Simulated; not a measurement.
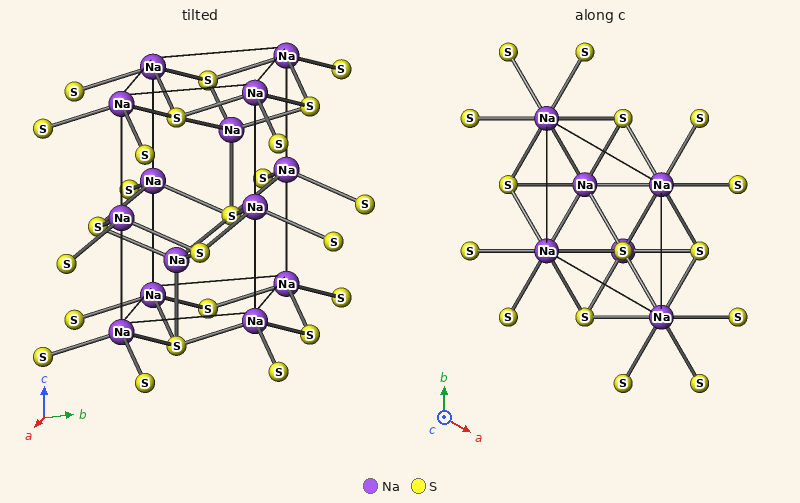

A ball-and-stick rendering, viewed slightly off an axis and along the c axis. Atoms at the boundary of the conventional unit cell (the box) are drawn once for each face, edge or corner they touch. Some atoms of the next cells are drawn as well. Cell: a = 4.54 Å, b = 4.54 Å, c = 7.72 Å, α = 90.00°, β = 90.00°, γ = 120.00°.

Starting structure: a structure based on an entry of the Crystallography Open Database. Earlier steps of the study may have refined or changed the cell and positions. It was run through an electronic-structure code as a DFT input.

> What can be read from this drawing?

Its composition is Na2S. The lattice is primitive hexagonal and the space group P6_3mc (No. 186). With Z = 2, the cell contains 4 Na, 2 S. The S atoms are each bonded to seven Na at about 2.8 to 2.9 Å. Na takes two kinds of site: 2a with three S in a trigonal pyramidal arrangement at about 2.8 Å; 2b with four S in a tetrahedral arrangement at about 2.8 to 2.9 Å. The bonds build a three-dimensional framework.

Electronic-structure method: DFT r2SCAN, scalar-relativistic, plane waves, PAW. Parameters: a 500 eV plane-wave basis, a 6×6×4 k-point grid, Gaussian smearing of 0.02 eV, no spin polarisation.

> Is the electronic structure metallic or gapped?

A semiconductor at this level, with a gap of 2.70 eV, direct.

> What net charge does each kind of atom have (Bader)?

Na +0.83 e; S -1.66 e.

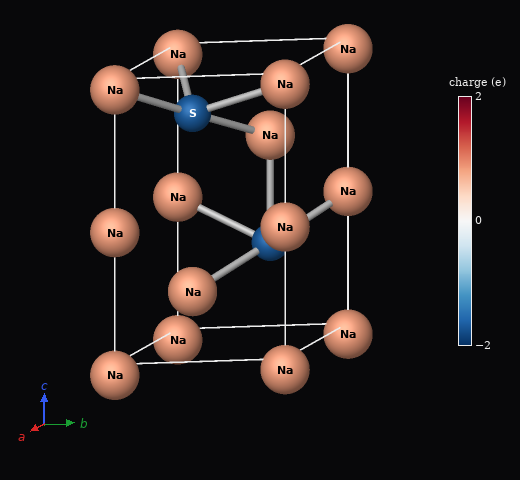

The atoms coloured by those charges. The run's cell of 6 atoms is drawn.

> Does this geometry sit at a stationary point of the energy?

No. The largest force is 0.01 eV/Å. The pressure is -0.8 GPa, so the cell would contract.

Run time: the r2SCAN single point behind this (6 atoms in its input) took 2.4 min of wall time on one thread of Arm Neoverse V1, with a peak memory of 0.86 GiB. Launch command: `dft run input.yaml --threads 1 --pin off --max-ram 2560MiB --backend cpu --events-out ev --progress --plain --runs-dir out`. The host was shared with other jobs. The program was a development build.
